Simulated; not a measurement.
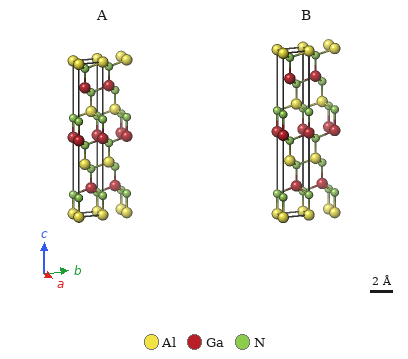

Two geometries of a crystal of AlGaN2 (a generated structure, set up in R3m), drawn at one scale. One is the start of a relaxation, the other its converged end. A ball-and-stick model of the conventional cell (3 times the calculation's cell), repeated 1 × 2 × 1 with one cell outlined, seen slightly off an axis. Lengths and directions refer to the drawn axes.

Computed with DFT, PBE, plane waves, PAW. Set-up: plane-wave cutoff 420 eV; k-point mesh 10 × 10 × 10; occupations fermi dirac; smearing width 0.02 eV; no spin polarisation; cell and atoms relaxed; force threshold 0.005 eV/Å.

Which geometry has the lower energy?

Structure B is the relaxed one. The energy falls by 356 meV per atom in 8 accepted moves (10 points after the start). Largest force component: 1.7 eV/Å at the start, 0.0026 eV/Å at the end. Pressure: 61.10 GPa at the start and −0.01 GPa at the end. At 2 points the geometry stayed and the basis and grid were re-selected for the new cell (energy shift of 17.7 meV per atom at most each time). The largest move relative to the cell is that of an N atom, 0.044 Å along +c. By element the largest moves are N 0.044 Å, Al 0.004 Å, Ga 0.003 Å. The volume changes by +23.7 %, with a = b 2.948 → 3.165 Å (+7.4 %), c 14.442 → 15.504 Å (+7.4 %). Among the contacts that change: Ga–N 1.805 → 1.980 Å, Ga–N 1.805 → 1.954 Å, Al–N 1.805 → 1.923 Å, Al–N 1.805 → 1.899 Å. The space group stays R3m (No. 160).

Time and hardware: the PBE relaxation behind this (4 atoms in its input) needed 56 s on 2 threads (processor not recorded). The program was a development build.
